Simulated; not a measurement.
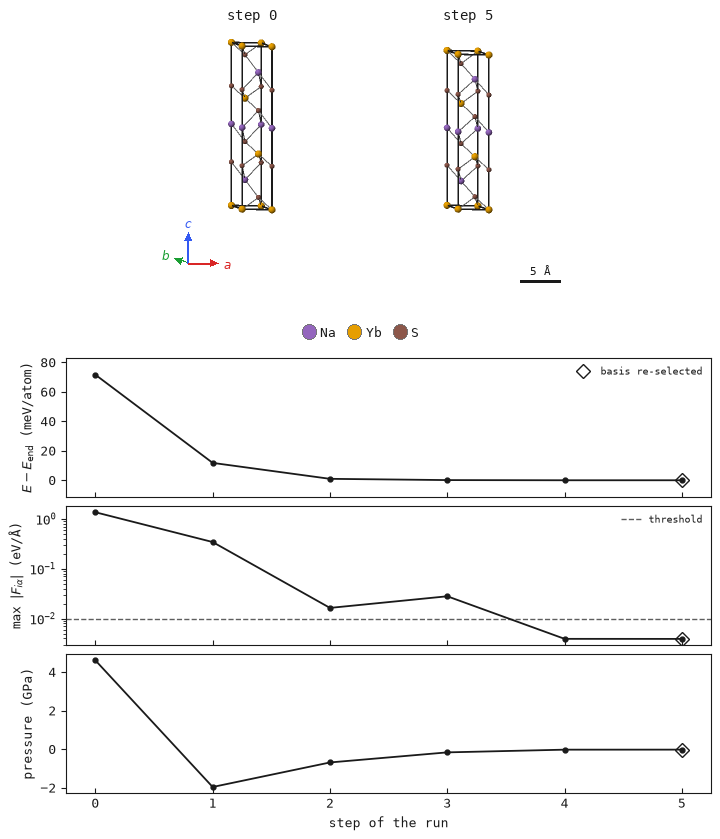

First and last geometry of a relaxation of a crystal of NaYbS2 (built on the NaFeO2 type), with the history of the run. The picture is a ball-and-stick view of the conventional cell (3 times the calculation's cell), seen slightly off an axis. Lengths and directions refer to the drawn axes.

The calculation used an electronic-structure code, DFT PBE, scalar-relativistic, plane waves, PAW.

Input file:
```yaml
crystal:
  lattice:
    - [1.9209846549, 1.1090810076, 6.973907341]
    - [-1.9209846549, 1.1090810076, 6.973907341]
    - [0.0, -2.2181620153, 6.973907341]
  atoms:
    - { symbol: Na, position: [0.5, 0.5, 0.5] }
    - { symbol: Yb, position: [0.0, 0.0, 0.0], spin: 1.0 }
    - { symbol: S, position: [0.2667, 0.2667, 0.2667] }
    - { symbol: S, position: [0.7333, 0.7333, 0.7333] }
basis:
  ecutwfc: 420
  ecutrho_ratio: 4
kpoints:
  mp_grid: { grid: [10, 10, 10] }
hamiltonian:
  xc: pbe
scf:
  occupations: { method: gaussian, width: 0.05 }
output:
  forces: true
  stress: true
  eigenvalues: true
  populations: true
magnetization:
  spin_polarized: true
relax:
  f_tol: 0.01
  max_steps: 60
  cell: { stress_tol: 0.04 }
```

Command:
```bash
dft run input.yaml --threads 4 --pin off --max-ram 7168MiB --backend cpu --events-out ev --progress --plain --runs-dir out
```

Question: Read the history and describe the run.

Answer: It converged. The largest moves relative to the cell, 0.16 Å, are those of S3 and S4. S3 goes along −c. Yb and Na stay in place. Cell: a = b 3.842 → 3.964 Å (+3.2 %), c 20.922 → 19.870 Å (−5.0 %). Volume +1.1 %. Among the contacts that change: Na1–S3 3.050 → 2.927 Å, Yb2–S3 2.620 → 2.730 Å. Bond angles that change, for instance: Na1–S4–Na1 78.1° → 85.3°, S3–Na1–S3 78.1° → 85.3°, S3–Na1–S4 101.9° → 94.7°. The space group stays R-3m (No. 166). After 4 accepted moves (5 points after the start) the energy has fallen by 71.7 meV per atom. The largest force component goes from 1.4 to 0.0039 eV/Å. Pressure: 4.61 GPa at the start and −0.02 GPa at the end. The SCF was repeated once at an unchanged geometry on a basis and grid sized afresh for the cell, which shifted the energy by less than 0.05 meV per atom at most.

Limits of the set-up: 4f states are treated without a Hubbard U.

A run of the PBE cell relaxation behind this (4 atoms in its input) took 95 s (wall time) on 4 threads of Arm Neoverse V2, with a peak memory of 0.74 GiB. The host was shared, and the program was a development build.
